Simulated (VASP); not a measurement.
System: Li₃Sb, space group P6/mmm (No. 191), 4 atoms in the cell.

```cif
data_structure
_symmetry_space_group_name_H-M 'P 1'
_symmetry_Int_Tables_number 1
_cell_length_a 4.8526
_cell_length_b 4.8526
_cell_length_c 5.3116
_cell_angle_alpha 90.000
_cell_angle_beta 90.000
_cell_angle_gamma 120.000
_cell_volume 108.32
loop_
_atom_site_label
_atom_site_type_symbol
_atom_site_fract_x
_atom_site_fract_y
_atom_site_fract_z
_atom_site_occupancy
Li1 Li 0.00000 0.00000 0.50000 1
Li2 Li 0.33333 0.66667 0.00000 1
Li3 Li 0.66667 0.33333 0.00000 1
Sb1 Sb 0.00000 0.00000 0.00000 1
```

Method: PBEsol, VASP PAW PBE potentials, release 64 (Li_sv, Sb), no spin polarisation, no spin-orbit coupling, 5×5×4 k mesh, 520 eV cutoff, Fermi-Dirac smearing of 0.05 eV (VASP 6.6.1).

Predict the main features of the band structure. The path is Γ–M–K–Γ–A–L–H–A|L–M|K–H.

A semiconductor. The gap along this path is 0.80 eV and indirect, from the valence-band top at A to the conduction-band bottom at L; the smallest direct gap is 1.22 eV, at Γ. Two bands meet at the valence-band top at A: it is doubly degenerate (spin aside). The top valence band spans 1.3 eV and the lowest conduction band 3.1 eV. The direct gaps are 2.53 eV at H, 3.29 eV at M and 1.22 eV at Γ.

The PAW data sets were made with another functional. Spin-orbit coupling is left out, which matters for Sb. LDA, GGA and most meta-GGA functionals understate gaps. The cell was built by a generator and needn't be a form met in nature.

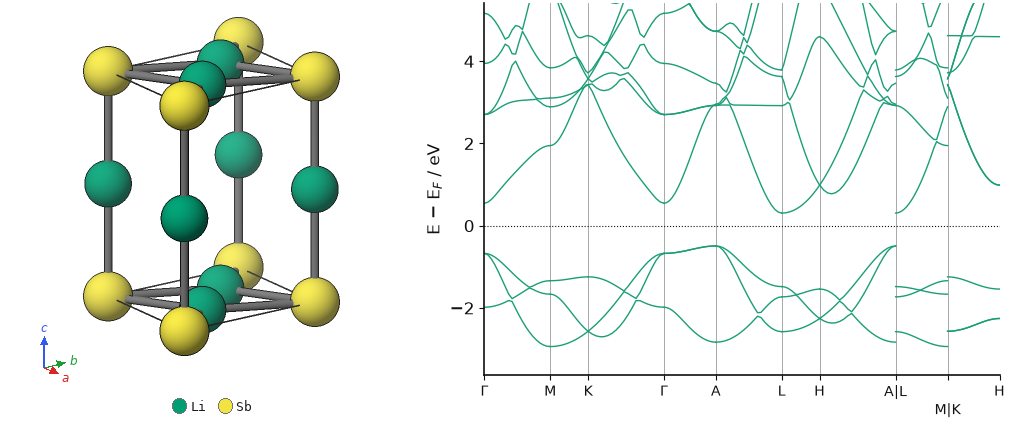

Band structure, beside the structure. Energies are counted from the Fermi level.

The PBEsol band structure behind this (4 atoms in its input) needed 2.6 min of wall time on one MPI rank of Intel Xeon Platinum 8488C (Sapphire Rapids). Command: `mpirun -np 1 vasp_std > vasp.out`. The host was shared, so the time is rough.
